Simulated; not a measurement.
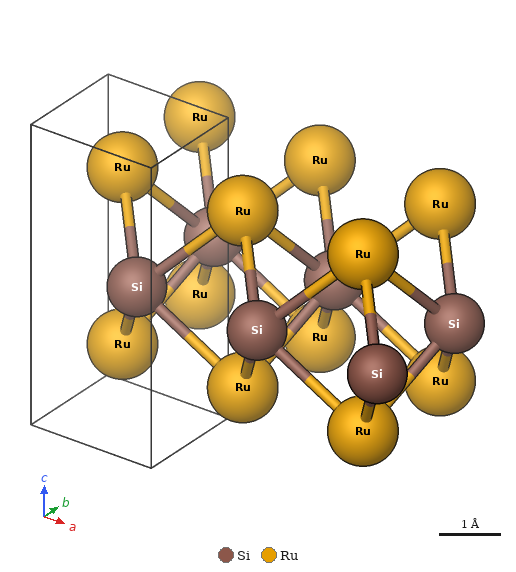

Starting structure of crystalline SiRu2 (a generated structure, set up in P-6m2) (coarse preliminary run). Style: ball-and-stick. Shown: the cell of the calculation, repeated 3 × 2 × 1 with one cell outlined, slightly off an axis.

Level of theory: DFT PBE, scalar-relativistic, plane waves, PAW.

Input
```yaml
crystal:
  lattice:
    - [3.31070356, 0.0, 0.0]
    - [-1.65535178, 2.86715339, 0.0]
    - [0.0, 0.0, 5.19668487]
  atoms:
    - { symbol: Si, position: [0.66666667, 0.33333333, 0.5] }
    - { symbol: Ru, position: [0.33333333, 0.66666667, 0.20567669] }
    - { symbol: Ru, position: [0.33333333, 0.66666667, 0.79432331] }
basis:
  ecutwfc: 420
kpoints:
  mp_grid: { grid: [6, 6, 4] }
hamiltonian:
  xc: pbe
scf:
  occupations: { method: gaussian, width: 0.1 }
  lower_state_search: "off"
output:
  forces: true
  stress: true
  eigenvalues: true
relax:
  adjacent_minimum: "off"
  f_tol: 0.04
  max_steps: 70
  cell: { stress_tol: 0.4 }
```

Launched with:
```bash
dft run input.yaml --threads 1 --pin off --max-ram 2560MiB --backend cpu --events-out ev --progress --plain --runs-dir out
```

### Where does the relaxation end?

The largest moves relative to the cell, 0.038 Å, are those of Ru2 and Ru3. Ru3 goes along −c. Si stays in place. Cell: a = b 3.311 → 2.840 Å (−14.2 %), c 5.197 → 6.095 Å (+17.3 %). Volume −13.7 %. Among the contacts that change: Si1–Si1 3.311 → 2.840 Å, Ru2–Ru2 3.311 → 2.840 Å, Ru2–Ru3 2.138 → 2.584 Å, Si1–Ru2 2.448 → 2.402 Å. Among the angles between lasting bonds that change: Ru2–Si1–Ru3 77.3° → 93.9°, Ru2–Si1–Ru2 85.1° → 72.5°, Si1–Ru3–Si1 85.1° → 72.5°. The space group stays P-6m2 (No. 187). Over 8 accepted moves (10 points after the start) the energy falls by 544 meV per atom. The largest force component goes from 3.8 to 0.0034 eV/Å. The pressure goes from 0.13 to 0.08 GPa. The SCF was repeated twice at an unchanged geometry on a basis and grid sized afresh for the cell, which shifted the energy by 3.4 meV per atom at most.

History of the run:

```tsv
step	E − E(0), meV/atom	largest force component, eV/Å	pressure, GPa	volume, Å³/atom	note
0	0.00	3.8412	0.13	16.443	
1	-298.10	1.2877	-4.54	15.747	
2	-460.32	0.0105	1.49	14.664	
3	-525.23	0.4304	1.69	14.199	
4	-538.12	0.1882	2.71	13.971	
5	-539.91	0.1808	-0.38	14.168	
6	-540.46	0.0615	-0.12	14.164	
7	-540.54	0.0067	0.03	14.168	
8	-543.96	0.0092	0.57	14.168	same geometry, new basis
9	-544.34	0.0034	0.08	14.187	
10	-544.35	0.0034	0.08	14.187	same geometry, new basis
```

The structure at the end:

```xyz
3
Lattice="2.8396 0.0000 0.0000 -1.4198 2.4592 0.0000 0.0000 0.0000 6.0946" Properties=species:S:1:pos:R:3 pbc="T T T"
Si    1.4198    0.8197    3.0473
Ru    0.0000    1.6395    1.2919
Ru    0.0000    1.6395    4.8028
```

The end point in the same view:

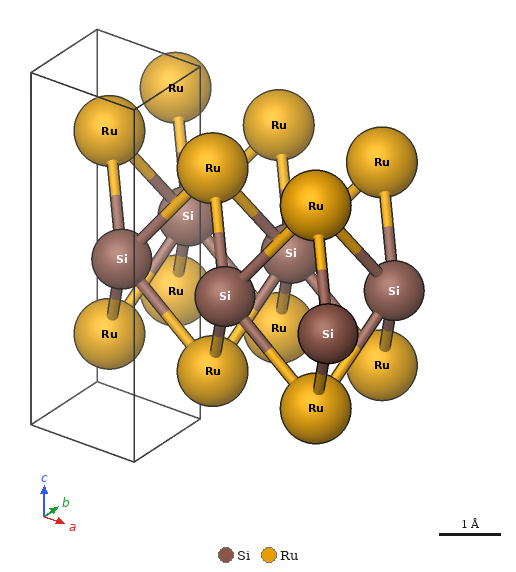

Run time: the PBE cell relaxation behind this (3 atoms in its input) took 17 s on one thread of Intel Xeon Platinum 8488C (Sapphire Rapids), with a peak memory of 0.4 GiB. The host was shared with other jobs. The program was a development build.
